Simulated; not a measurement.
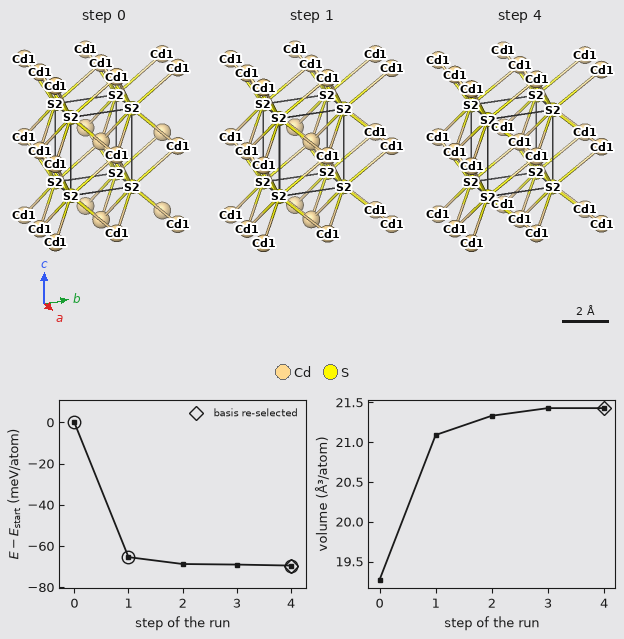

Frames of a relaxation of a crystal of CdS (a generated structure, set up in P-6m2) (coarse preliminary run), marked on the history of the run. The picture is a ball-and-stick view of the cell of the calculation, seen slightly off an axis.

The calculation used an electronic-structure code, DFT PBE, scalar-relativistic, plane waves, PAW.

Input
```yaml
crystal:
  lattice:
    - [3.5685691, 0.0, 0.0]
    - [-1.78428455, 3.09047149, 0.0]
    - [0.0, 0.0, 3.49448102]
  atoms:
    - { symbol: Cd, position: [0.33333333, 0.66666667, 0.5] }
    - { symbol: S, position: [0.0, 0.0, 0.0] }
basis:
  ecutwfc: 420
kpoints:
  mp_grid: { grid: [6, 6, 6] }
hamiltonian:
  xc: pbe
scf:
  occupations: { method: gaussian, width: 0.1 }
  lower_state_search: "off"
output:
  forces: true
  stress: true
  eigenvalues: true
relax:
  adjacent_minimum: "off"
  f_tol: 0.04
  max_steps: 70
  cell: { stress_tol: 0.4 }
```

Launched with:
```bash
dft run input.yaml --threads 1 --pin off --max-ram 2560MiB --backend cpu --events-out ev --progress --plain --runs-dir out
```

Describe the path.

Answer. The atoms keep their places relative to the cell (all moves are under 0.005 Å). Cell: a = b 3.569 → 3.793 Å (+6.3 %), c 3.494 → 3.440 Å (−1.6 %). Volume +11.2 %. Among the contacts that change: Cd1–S2 2.701 → 2.785 Å. Bond angles that change, for instance: Cd1–S2–Cd1 80.6° → 76.3°, S2–Cd1–S2 80.6° → 76.3°, S2–Cd1–S2 82.7° → 85.9°. The space group stays P-6m2 (No. 187). After 3 accepted moves (4 points after the start) the energy has fallen by 69.5 meV per atom. All forces vanish by symmetry, so only the cell relaxes. The pressure goes from 7.80 to 0.01 GPa. At 1 point the geometry stayed and the basis and grid were re-selected for the new cell (energy shift of 0.5 meV per atom at most each time). Cost: 35 s on 1 thread of Intel(R) Xeon(R) Processor @ 2.50GHz (Skylake/Cascade Lake), with other jobs on the host, peak memory 0.33 GiB. Energy changes below include the shifts from bases selected anew. From step 0 to 1: volume +9.5 %, energy −65.4 meV per atom. From step 1 to 4: volume +1.6 %, energy −4.1 meV per atom.
